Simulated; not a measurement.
System: HO₂, space group Fm-3m (No. 225) (one of a set of cubic test structures, which need not be the stable phase).

Input of one of the runs behind the figure:
```
crystal:
  lattice:
    - [0.0, 2.107556892926, 2.107556892926]
    - [2.107556892926, 0.0, 2.107556892926]
    - [2.107556892926, 2.107556892926, 0.0]
  atoms:
    - { symbol: H, position: [0, 0, 0] }
    - { symbol: O, position: [0.25, 0.25, 0.25] }
    - { symbol: O, position: [0.75, 0.75, 0.75] }
kpoints:
  mp_grid: { grid: [14, 14, 14] }
hamiltonian:
  xc: r2scan
  pseudopotentials:
    kind: paw
    paw:
      H: "pseudopotentials/pbe/paw/dft_paw_generated_hard_1/H.paw"
      O: "pseudopotentials/pbe/paw/dft_paw_generated_hard_1/O.paw"
scf:
  occupations: { method: fermi_dirac, width: 0.1 }
  convergence: { dr2_threshold: "1e-9 eV" }
  max_iter: 300
output:
  forces: true
  stress: true
basis:
  xc_grid: 2
```

Launched with:
```bash
dft run input.yaml --threads 1
```

How it was computed, with a development build: equation of state of a cubic crystal from periodic Kohn-Sham density functional theory without spin, third-order Birch-Murnaghan fit to the free energies; pressure corrected for the finite basis. Level: r2SCAN.

```tsv
setting	value
structure type	fluorite
atoms in cell	3
space group number	225
lattice centring	face-centred primitive
k mesh	14×14×14
occupation method	Fermi–Dirac
occupation width	0.1 eV
wave cutoff	700 eV
datasets	hard PAW
density tolerance	1e-09 eV
bands	11
density cutoff ratio	4
search for lower states	default
xc grid level	2
```

Predict the energy above the lowest point and pressure against volume. The volume takes the values 5.8588, 6.0498, 6.2409, 6.4319, 6.6230 Å³/atom.

A third-order Birch–Murnaghan fit gives V0 = 6.20 Å³/atom, B0 = 176 GPa and B′ = 4.3. The energy above the lowest point is 11.6 meV/atom at volume 5.8588 Å³/atom and 13.7 meV/atom at 6.6230 Å³/atom; the lowest computed point is at volume 6.2409 Å³/atom (0.0 meV/atom), and no other minimum shows among the points. The pressure falls from 11.4 GPa at volume 5.8588 Å³/atom to −10.0 GPa at 6.6230 Å³/atom, and changes sign near 6.21 Å³/atom.

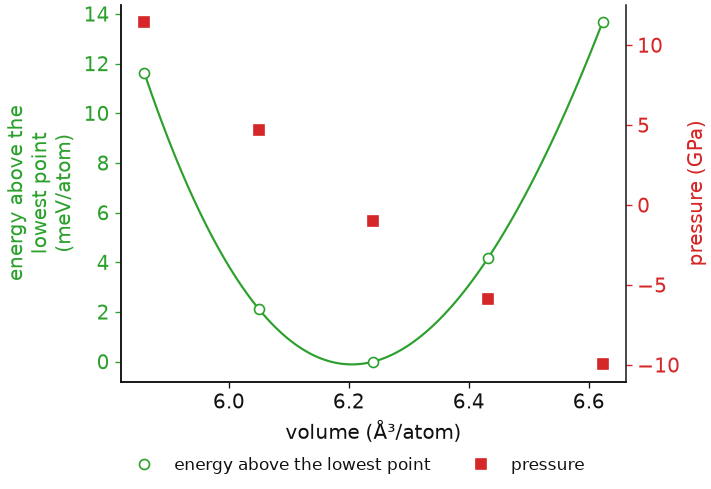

Caveats: cubic model structure, not the ambient form; pseudopotentials made with PBE, not this functional.
